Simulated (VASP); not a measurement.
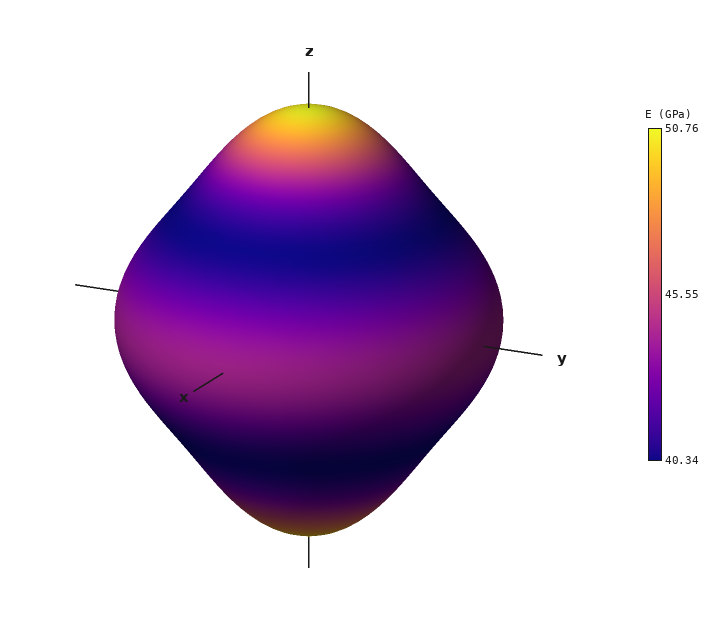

The picture above shows the Young's modulus as a surface whose radius and colour give its value in each direction for MgSe, space group P6_3mc (No. 186) (cell built by us, not taken from a database).

The given structure:
```yaml
crystal:
  lattice:
    - [4.25510, 0.00000, 0.00000]
    - [-2.12755, 3.68503, 0.00000]
    - [0.00000, 0.00000, 6.86362]
  atoms:
    - { symbol: Mg, position: [0.66667, 0.33333, 0.49818] }
    - { symbol: Mg, position: [0.33333, 0.66667, 0.99818] }
    - { symbol: Se, position: [0.66667, 0.33333, 0.87698] }
    - { symbol: Se, position: [0.33333, 0.66667, 0.37698] }
```

How it was computed, with VASP 6.6.1: plane-wave DFT, no spin polarisation; elastic constants in Voigt order on the axes of the given cell. Level: PBE.

```
       setting                                 value
        k mesh                                 8×8×4
   occupations                              Gaussian
smearing width                               0.03 eV
    potentials  VASP PAW PBE potentials, recommended
   wave cutoff                                520 eV
       read at                          relaxed cell
```

The cell shown is the relaxed one, at which the result was read.

Q: Between which limits does E lie over all directions?

A: Over all directions E runs from 40 to 51 GPa, a ratio of 1.26.

Q: What is E along the Cartesian axes and along their diagonal?

A: E is 44 GPa along x, 44 GPa along y and 51 GPa along z, and 40 GPa along the body diagonal x + y + z.

The PBE elastic-constant run behind this (4 atoms in its input) needed 3.6 min of wall time on 8 MPI ranks of Intel Xeon Platinum 8559C (Emerald Rapids). Launch command: `mpirun -np 8 vasp_std > vasp.out`. The host was shared with other jobs, which can slow a run.
